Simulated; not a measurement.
Take the following structure.

```
Eu
1.0
     4.23467    0.00000    0.00000
     0.00000    4.23467    0.00000
     0.00000    0.00000    4.23467
Eu
2
Direct
  0.00000 0.00000 0.00000
  0.50000 0.50000 0.50000
```

Q: What does this file describe?

A: The element is europium. Its lattice is body-centred cubic, its space group Im-3m (No. 229). Its structure type: body-centred cubic (W type). The cell holds two atoms. The Eu atoms are each bonded to eight Eu in a cubic arrangement at 3.67 Å. The bonds build a three-dimensional framework.

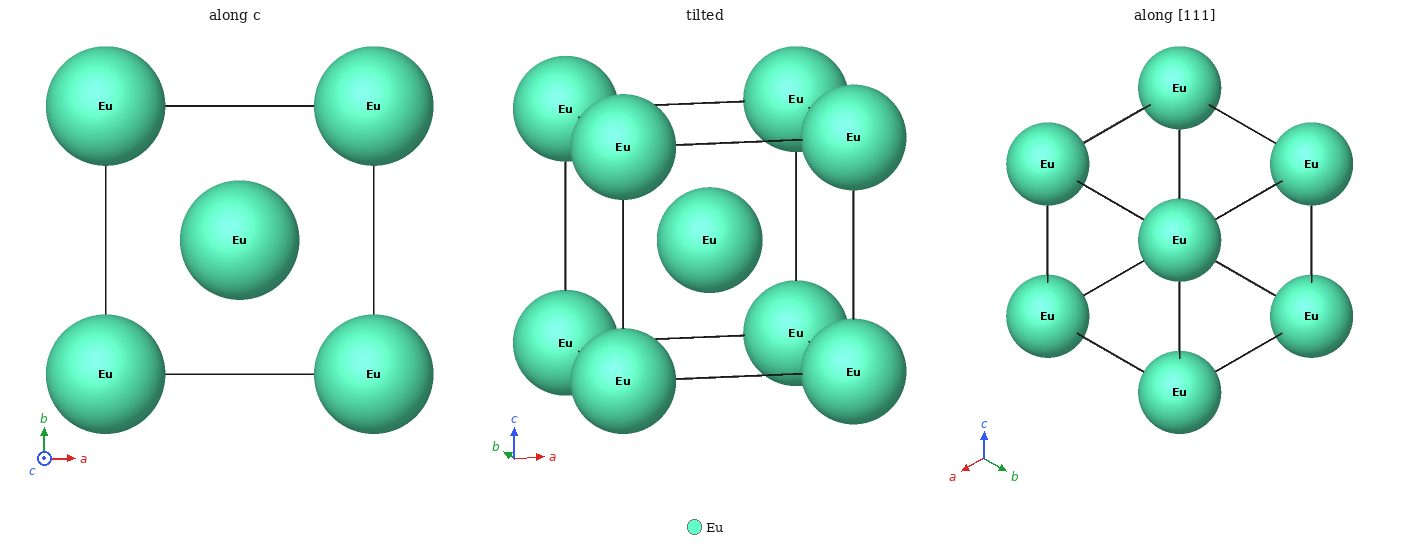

Spheres-only drawing of the structure, looking along the c axis, slightly off an axis and along [111]. Thin lines show the conventional unit cell, with boundary atoms drawn in all their periodic places.

The starting point was the standard structure of this element. The cell was then set to another volume. A calculation with the program used it as input.

The PBEsol single point behind this took 2.6 s on 4 threads (processor not recorded). The program was a development build.
